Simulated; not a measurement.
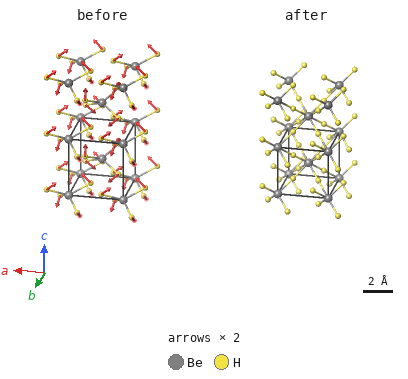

The structure of crystalline BeH₄ (a generated structure, set up in P-42_1c) (coarse preliminary run) before (left) and after (right) a relaxation, at one scale. The red arrows give the displacements (the part carried along by the change of the cell is left out), 2 times their true length.

Style: ball-and-stick. Shown: the cell of the calculation, repeated 1 × 1 × 2 with one cell outlined, from a free direction.

Method: DFT PBE, scalar-relativistic, plane waves, PAW.

Input
```yaml
crystal:
  lattice:
    - [3.98176746, 0.0, 0.0]
    - [0.0, 3.98176746, 0.0]
    - [0.0, 0.0, 4.34749812]
  atoms:
    - { symbol: Be, position: [0.5, 0.5, 0.5] }
    - { symbol: Be, position: [0.0, 0.0, 0.0] }
    - { symbol: H, position: [0.76813269, 0.35236269, 0.84217423] }
    - { symbol: H, position: [0.85236269, 0.26813269, 0.34217423] }
    - { symbol: H, position: [0.14763731, 0.73186731, 0.34217423] }
    - { symbol: H, position: [0.64763731, 0.76813269, 0.15782577] }
    - { symbol: H, position: [0.26813269, 0.14763731, 0.65782577] }
    - { symbol: H, position: [0.73186731, 0.85236269, 0.65782577] }
    - { symbol: H, position: [0.23186731, 0.64763731, 0.84217423] }
    - { symbol: H, position: [0.35236269, 0.23186731, 0.15782577] }
basis:
  ecutwfc: 420
kpoints:
  mp_grid: { grid: [4, 4, 4] }
hamiltonian:
  xc: pbe
scf:
  occupations: { method: gaussian, width: 0.1 }
  lower_state_search: "off"
output:
  forces: true
  stress: true
  eigenvalues: true
relax:
  adjacent_minimum: "off"
  f_tol: 0.04
  max_steps: 70
  cell: { stress_tol: 0.4 }
```

Launched with:
```bash
dft run input.yaml --threads 1 --pin off --max-ram 2048MiB --backend cpu --events-out ev --progress --plain --runs-dir out
```

Describe what moved and what it gained.

Over 6 accepted moves (7 points after the start) the energy falls by 364 meV per atom. Largest force component: 0.48 eV/Å at the start, 0.0014 eV/Å at the end. The pressure goes from −18.31 to −0.06 GPa. The SCF was repeated once at an unchanged geometry on a basis and grid sized afresh for the cell, which shifted the energy by 1.2 meV per atom at most. The largest moves relative to the cell, 0.51 Å, are those of 8 atoms (H3, H4, H5, H6 and others). H6 goes roughly along [1 0 1]. Be stays in place. The volume changes by −29.0 %, with a = b 3.982 → 3.679 Å (−7.6 %), c 4.347 → 3.615 Å (−16.9 %). Some distances before and after: Be1–H10 1.923 → 1.584 Å, Be1–H4 1.814 → 1.584 Å. New near contacts form: Be1–H10 (1.92 → 1.58 Å), Be1–H3 (1.92 → 1.58 Å), Be1–H6 (1.92 → 1.58 Å), Be1–H9 (1.92 → 1.58 Å). The space group (tolerance 0.01 Å) goes from P-42_1c (No. 114) to I4/mmm (No. 139).

Limits of the set-up: the k-point mesh may be coarse for a cell with partly filled bands.

Timing: the PBE cell relaxation behind this (10 atoms in its input) took 16 s (wall time) on one thread of Arm Neoverse V1, with a peak memory of 0.31 GiB. The host was shared, so the time is rough. The program was a development build.
